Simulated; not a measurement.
Al (Im-3m, No. 229): coordinates from a relaxation with DFT, RPBE, plane waves (420 eV) with PAW, scalar-relativistic; the starting structure was generated, so it need not be a known form of this composition.

```cif
data_structure
_symmetry_space_group_name_H-M 'P 1'
_symmetry_Int_Tables_number 1
_cell_length_a 3.2569
_cell_length_b 3.2569
_cell_length_c 3.2569
_cell_angle_alpha 90.000
_cell_angle_beta 90.000
_cell_angle_gamma 90.000
_cell_volume 34.55
loop_
_atom_site_label
_atom_site_type_symbol
_atom_site_fract_x
_atom_site_fract_y
_atom_site_fract_z
_atom_site_occupancy
Al1 Al 0.00000 0.00000 0.00000 1
Al2 Al 0.50000 0.50000 0.50000 1
```

What will a Z-contrast image along [001] show? Simulation: incoherent imaging, intensity Z^1.7 per atom, probe width 1.30 Å, thin sample. The probe carries 25 % of its weight in a tail 2.5 times as wide. Shot noise and a slight drift were added.

Answer. The columns repeat on a square net with a repeat of 2.30 Å (plane group p4mm). All columns are alike (Al). The shortest distance between visible columns is 2.30 Å in projection. Along the beam the structure repeats every 3.26 Å (by the cell; the image doesn't show it).

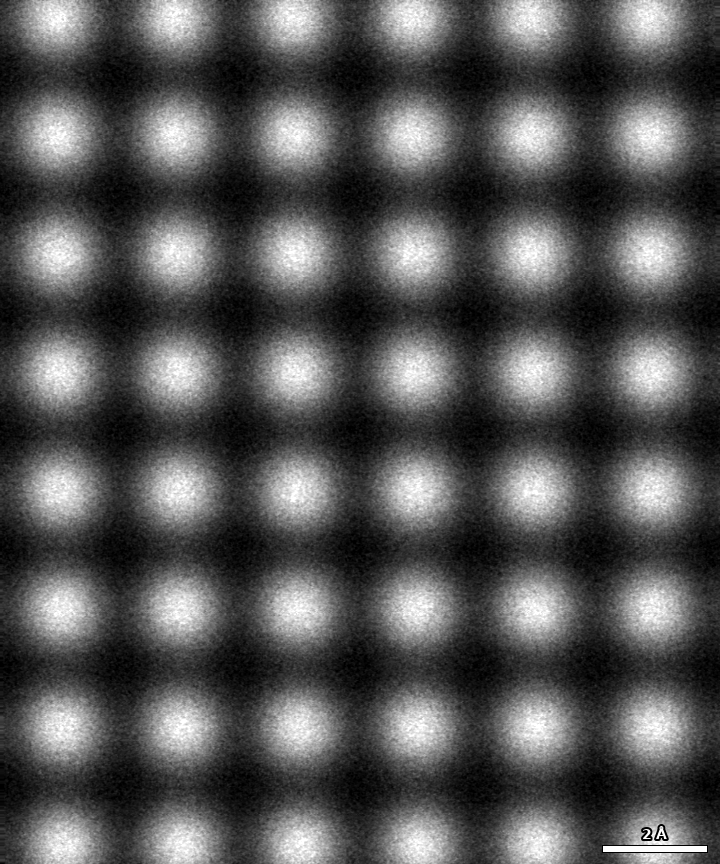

The simulated image.

Cost: the RPBE relaxation behind this took 1.7 s of wall time on 2 threads (processor not recorded). The program was a development build.
